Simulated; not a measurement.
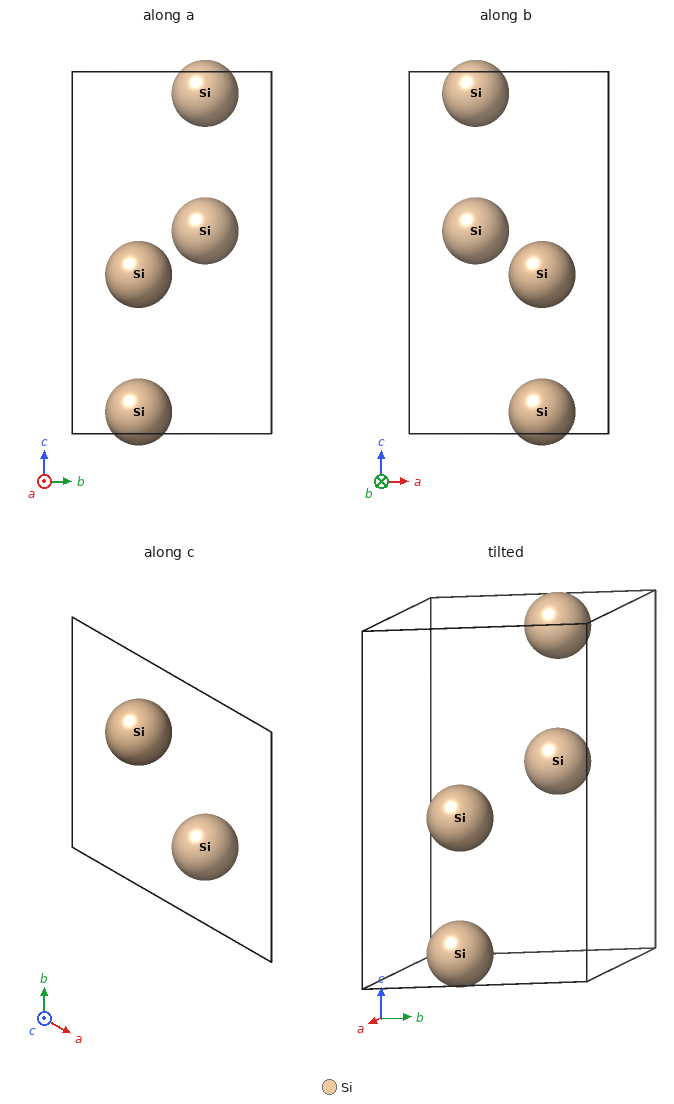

Structure drawing (spheres-only), viewed along the a axis, along the b axis, along the c axis and slightly off an axis. The edges of the conventional unit cell are marked.

Lattice parameters: a = 3.9854 Å, b = 3.9854 Å, c = 6.2724 Å, α = 90.000°, β = 90.000°, γ = 120.000°.

**Convert the drawing into a CIF in P1 with every atom of the cell, with free fractional coordinates to two decimals.**

```cif
data_structure
_symmetry_space_group_name_H-M 'P 1'
_symmetry_Int_Tables_number 1
_cell_length_a 3.9854
_cell_length_b 3.9854
_cell_length_c 6.2724
_cell_angle_alpha 90.000
_cell_angle_beta 90.000
_cell_angle_gamma 120.000
_cell_volume 86.28
loop_
_atom_site_label
_atom_site_type_symbol
_atom_site_fract_x
_atom_site_fract_y
_atom_site_fract_z
_atom_site_occupancy
Si1 Si 0.3333 0.6667 0.56 1
Si2 Si 0.6667 0.3333 0.06 1
Si3 Si 0.3333 0.6667 0.94 1
Si4 Si 0.6667 0.3333 0.44 1
```

The structure was taken from a structure type filled with this element by a generator (whether the element takes this form wasn't checked). The cell was then strained or its atoms displaced on purpose. It went into a calculation with the program.

At this level of theory the cell isn't at rest (stretched, at -6 GPa), so its distances can differ from those at equilibrium, the more so the softer the solid.

Cost: the HSE06 single point behind this (4 atoms in its input) took 55 s of wall time on one NVIDIA H100 GPU, with 2 threads of AMD EPYC 7R13 (Zen 3). The host was shared, so the time is rough. The program was a development build.
